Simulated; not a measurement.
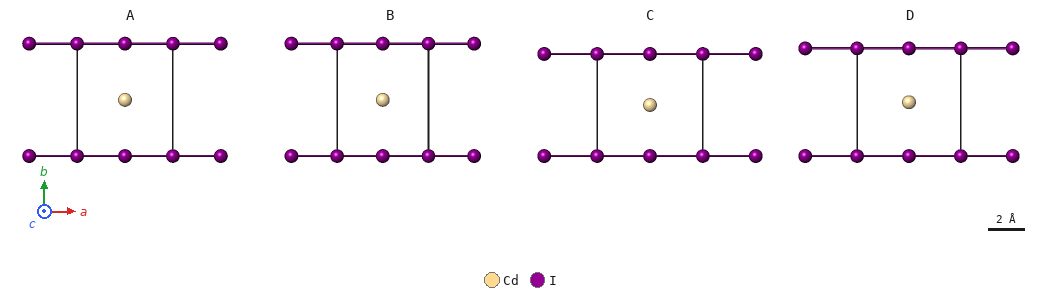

4 geometries from one relaxation of a crystal of Cd₂I₃ (a generated structure, set up in Pmmm) (coarse preliminary run), in shuffled order. Style: ball-and-stick. Shown: the cell of the calculation, along the c axis.

Level of theory: DFT PBE, scalar-relativistic, plane waves, PAW. Settings: plane-wave cutoff 420 eV; k-point mesh 4 × 4 × 2; occupations gaussian; smearing width 0.1 eV; no spin polarisation; cell and atoms relaxed; force threshold 0.04 eV/Å; at most 70 steps.

> Order the frames from highest to lowest energy.

B, A, D, C. They are steps 0, 1, 3, 5, at +2.462 eV per cell of the calculation, +1.063 eV per cell of the calculation, +87.2 meV per cell of the calculation relative to the last. No atom moves by more than 0.005 Å relative to the cell. The drawn cell changes as follows: a 5.127 → 5.937 Å (+15.8 %), b 6.308 → 5.729 Å (−9.2 %), c 7.604 → 8.057 Å (+6.0 %); the volume changes by +11.4 %. Among the contacts that change: I–I 2.564 → 2.969 Å, Cd–I 2.564 → 2.969 Å, Cd–Cd 3.154 → 2.864 Å. The space group stays Pmmm (No. 47). Over 4 accepted moves (5 points after the start) the energy falls by 2.462 eV per cell of the calculation. All forces vanish by symmetry, so only the cell relaxes. Pressure: 8.54 GPa at the start and 0.09 GPa at the end. The SCF was repeated once at an unchanged geometry on a basis and grid sized afresh for the cell, which shifted the energy by 17.3 meV per cell of the calculation at most. The run took 45 s on 1 thread of AMD EPYC 9R14 (Zen 4) (shared host), peak memory 0.64 GiB.

Limits of the set-up: the k-point mesh may be coarse for a cell with partly filled bands; an odd number of electrons was run without spin polarisation, which fails if the electron would localise.
